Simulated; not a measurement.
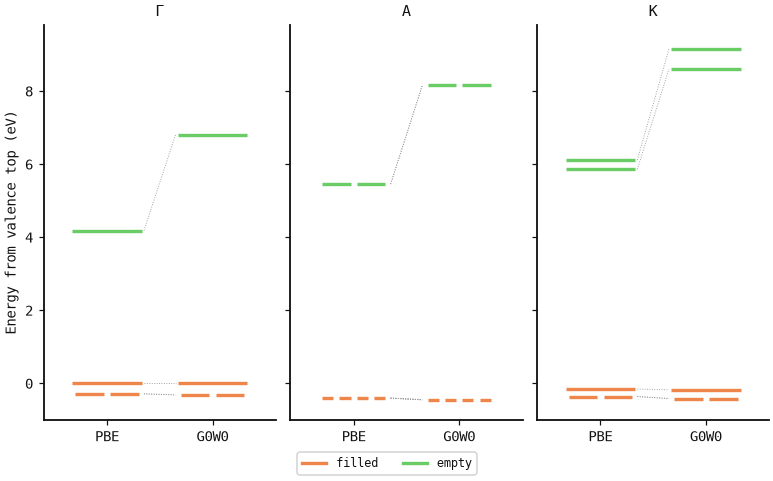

Levels at Γ, A and K in PBE and in G0W0, each set counted from its own valence top. Degenerate partners of corrected states are drawn at the same energy.

System: KBr, space group P6_3/mmc (No. 194), 4 atoms in the cell, relaxed with r2SCAN; a = 5.618 Å, c = 6.554 Å (hexagonal axes). Starting point: PBE, built-in PAW set, no spin polarisation, no spin-orbit coupling, 6×6×2 k mesh, 420 eV cutoff, fixed occupations. Many-body step: G0W0 with empty bands 534, screening cutoff 120 eV and frequency treatment contour deformation.

### By how much does the gap open?

Over the k points that were corrected, the smallest gap goes from 4.19 eV in PBE (direct at Γ) to 6.81 eV in G0W0 (direct at Γ), a change of +2.62 eV (+63 %).

### Is the correction a rigid shift of the empty levels?

Counted from the valence top, the lowest empty level moves by +2.62 eV at Γ, +2.70 eV at A and +2.74 eV at K; over the 14 points that were corrected the shifts run from +2.62 to +2.79 eV: a spread of 0.17 eV on a mean of 2.69 eV, so one scissor shift describes this level well.

### What are the quasiparticle weights at the band edges?

The quasiparticle weight (renormalisation factor) lies between 0.80 and 0.87 for the top filled and first empty levels.

| k point | PBE direct gap (eV) | G0W0 direct gap (eV) |
| --- | --- | --- |
| Γ | 4.19 | 6.81 |
| A | 5.86 | 8.61 |
| K | 6.02 | 8.78 |

The k mesh is coarse (spacing up to 0.48 Å⁻¹), so the values aren't converged. Spin-orbit coupling is left out, which matters for Br. The usual form of KBr is rocksalt. Bands, cutoffs and mesh are finite, so these values aren't at the basis limit.

Time and hardware: the run behind this (4 atoms in its input) took 12 min of wall time on 2 threads (processor not recorded). The program was a development build.
